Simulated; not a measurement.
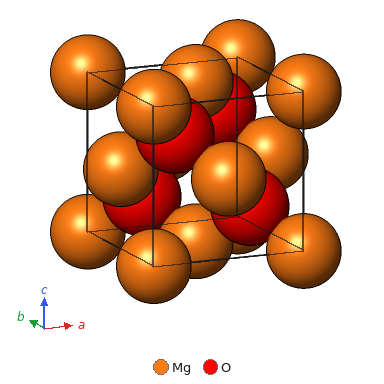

The figure gives a space-filling picture of the atoms, viewed slightly off an axis. Atoms at the boundary of the conventional unit cell (the box) are drawn once for each face, edge or corner they touch.

MgO, zinc blende (sphalerite type), space group F-43m (No. 216), a = 4.587 Å, b = 4.587 Å, c = 4.587 Å, α = 90.00°, β = 90.00°, γ = 90.00°. The cell started as a structure type filled with these elements by a generator (whether the compound takes this form wasn't checked). The cell was then strained or its atoms displaced on purpose. An electronic-structure calculation with the program was run on it.

This one geometry was computed with an electronic-structure code (DFT, plane waves, PAW) at three levels of theory: PBE, HSE06 and r2SCAN. It was relaxed with r2SCAN and then strained.

> Which level gives the highest pressure at this volume, and what does that say about its equilibrium volume?

Highest: PBE (2.0 GPa), which points to the largest equilibrium volume. Lowest, with the smallest volume: HSE06 (-1.9 GPa) and r2SCAN (-1.8 GPa). Levels within 0.5 GPa of each other can't be told apart.

> How does the band gap change with the level of theory?

PBE: a gap of 3.57 eV, direct; r2SCAN: a gap of 4.25 eV, direct; HSE06: a gap of 5.17 eV, direct.

> Collect the results in a table.

| level | cutoff (eV) | k-mesh of the run's cell | gap (eV) | pressure (GPa) |
| --- | --- | --- | --- | --- |
| PBE | 420 | 10×10×10 | 3.57 | 2.0 |
| HSE06 | 420 | 6×6×6 | 5.17 | -1.9 |
| r2SCAN | 500 | 10×10×10 | 4.25 | -1.8 |

Gaps are taken on the k-mesh, the band path or extra points of each run.

Wall time of the runs with 2 atoms in the input: PBE single point, 1.3 s; r2SCAN single point, 2.4 s; HSE06 single point, 21 s. They ran on 2 threads (processor not recorded). Each time covers all that its run computed. The program was a development build.
